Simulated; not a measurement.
Structure (in its standard cell), coordinates from a relaxation with the program, DFT, PBE, plane waves (420 eV) with PAW, scalar-relativistic; the starting structure was generated, so it need not be a known form of this composition:

```yaml
crystal:
  lattice:
    - [6.15951, 0.00000, 0.00000]
    - [0.00000, 6.15951, 0.00000]
    - [0.00000, 0.00000, 6.15951]
  atoms:
    - { symbol: Te, position: [0.00000, 0.00000, 0.00000] }
    - { symbol: Te, position: [0.50000, 0.50000, 0.50000] }
    - { symbol: Te, position: [0.25000, 0.00000, 0.50000] }
    - { symbol: Te, position: [0.75000, 0.00000, 0.50000] }
    - { symbol: Te, position: [0.50000, 0.25000, 0.00000] }
    - { symbol: Te, position: [0.50000, 0.75000, 0.00000] }
    - { symbol: Te, position: [0.00000, 0.50000, 0.25000] }
    - { symbol: Te, position: [0.00000, 0.50000, 0.75000] }
```

Q: What does the kinematic electron diffraction pattern along [111] look like at 200 kV (B = 0.3 Å²)?

A: The spots form a hexagonal net with both shortest vectors at d = 4.36 Å, 60.0° apart. They are -1 0 1 (itself too weak to see) and 0 -1 1 (itself too weak to see). The pattern has symmetry 6mm. Reflections such as 0 1 -1, 1 -1 0, 1 0 -1 are allowed by the space group alone, but for these atoms absent or too weak to see.

Strongest reflections with d > 1.34 Å, one of each family (|F|² from tabulated Gaussian fits of the electron scattering factors, times a small damping for the curvature of the Ewald sphere):

```json
{"hkl": "2 -1 -1", "d (Å)": "2.515", "I (strongest = 100)": "100"}
{"hkl": "3 -1 -2", "d (Å)": "1.646", "I (strongest = 100)": "43"}
```

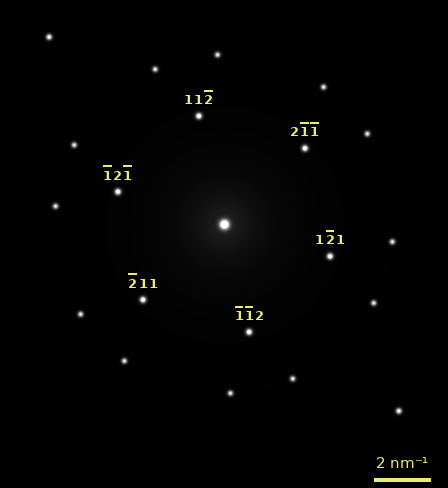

Calculated pattern, seen from the source side with [111] pointing towards the source.

Cost: the PBE relaxation behind this (8 atoms in its input) needed 22 s on 2 threads (processor not recorded). The program was a development build.
